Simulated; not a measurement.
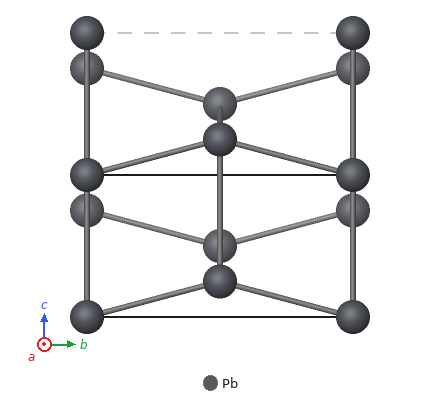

The structure, seen along [100]; the drawing may span several cells.

Structure (in its standard cell), the geometry relaxed with DFT PBEsol, scalar-relativistic, plane waves, PAW; the starting structure was generated, so it need not be a known form of this composition:

```cif
data_structure
_symmetry_space_group_name_H-M 'P 1'
_symmetry_Int_Tables_number 1
_cell_length_a 6.1582
_cell_length_b 6.1582
_cell_length_c 3.2885
_cell_angle_alpha 90.000
_cell_angle_beta 90.000
_cell_angle_gamma 90.000
_cell_volume 124.71
loop_
_atom_site_label
_atom_site_type_symbol
_atom_site_fract_x
_atom_site_fract_y
_atom_site_fract_z
_atom_site_occupancy
Pb1 Pb 0.00000 0.00000 0.00000 1
Pb2 Pb 0.00000 0.50000 0.25000 1
Pb3 Pb 0.50000 0.50000 0.50000 1
Pb4 Pb 0.50000 0.00000 0.75000 1
```

What does the kinematic electron diffraction pattern along [100] look like at 200 kV (B = 0.3 Å²)?

Answer. The spots form a centred rectangular net whose two shortest vectors correspond to d = 3.08 Å and 2.90 Å, 61.9° apart. They are 0 2 0 and 0 1 1. The pattern has symmetry 2mm. The lattice centring (I) removes all reflections that break h + k + l = 2n; a screw axis and a glide plane both extinguish reflections such as 0 0 2; reflections such as 0 2 -2, 0 2 2, 0 4 -2 are allowed by the space group but vanish because the atoms sit on special positions.

Strongest reflections with d > 0.95 Å, one of each family (|F|² from tabulated Gaussian fits of the electron scattering factors, times a small damping for the curvature of the Ewald sphere):

| hkl | d (Å) | I (strongest = 100) |
| --- | --- | --- |
| 0 2 0 | 3.079 | 100 |
| 0 1 1 | 2.901 | 47 |
| 0 4 0 | 1.540 | 33 |
| 0 3 1 | 1.741 | 21 |
| 0 6 0 | 1.026 | 13 |
| 0 5 1 | 1.153 | 9 |

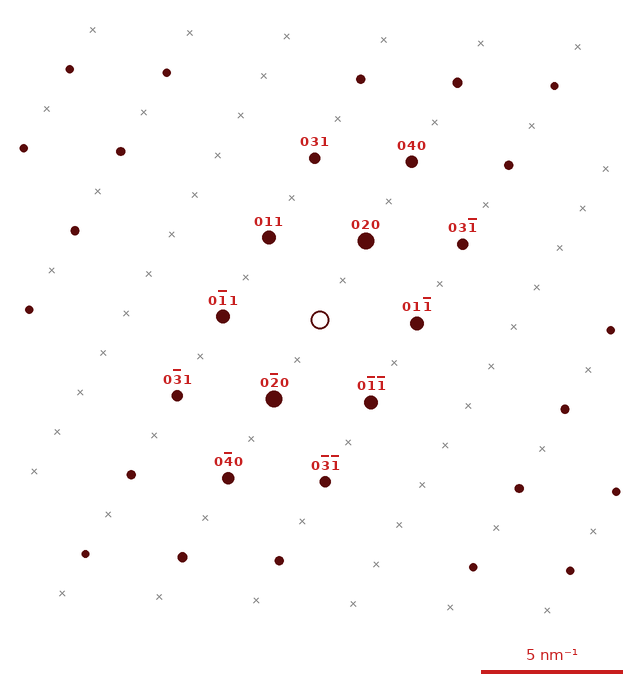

Calculated pattern, seen from the source side with [100] pointing towards the source; crosses mark the places of extinct reflections.

The PBEsol cell relaxation behind this (2 atoms in its input) took 1.7 min (wall time) on one thread (processor not recorded). The program was a development build.
